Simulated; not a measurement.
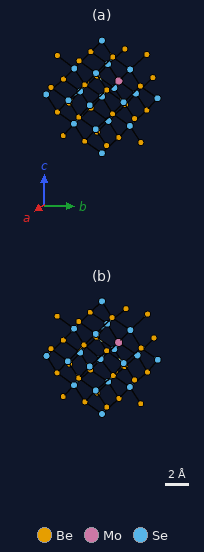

The structure of a defect cell of composition Be31MoSe32 (cell charge +2) before (top) and after (bottom) a relaxation, at one scale.

The picture is a ball-and-stick view of the atoms within 5.8 Å of the atom that moves most (axes of the cell of the calculation (origin shifted)), seen slightly off an axis.

Level of theory: DFT, PBEsol, PAW, plane waves. Settings: plane-wave cutoff 420 eV; k-point mesh 1 × 1 × 1; mesh shifted by (0.25, 0.25, 0.25); no spin polarisation; atoms relaxed in a fixed cell; force threshold 0.03 eV/Å; at most 80 steps.

> Describe what moved and what it gained.

The largest move is that of a Se atom, 0.21 Å roughly along [1 −1 −1]. Largest moves by element: Se 0.21 Å, Be 0.16 Å, Mo 0.08 Å. The cell stays as it was. Near-neighbour distances that change, for instance: Mo–Se 2.193 → 2.388 Å, Mo–Se 2.215 → 2.388 Å, Mo–Se 2.250 → 2.389 Å, Be–Se 2.162 → 2.286 Å. Bond angles that change, for instance: Se–Be–Se 110.6° → 102.7°, Se–Be–Se 110.2° → 102.8°, Be–Se–Mo 110.4° → 103.6°. After 4 geometry steps the energy has fallen by 1.961 eV per cell of the calculation. Largest force component: 2.5 eV/Å at the start, 0.021 eV/Å at the end. Cost: 4.5 s on 1 × NVIDIA GB200 with 8 threads of Arm Neoverse-V2, peak memory 1.9 GiB.

Limits of the set-up: the cell is charged, on a uniform background, and energies carry no finite-size correction.
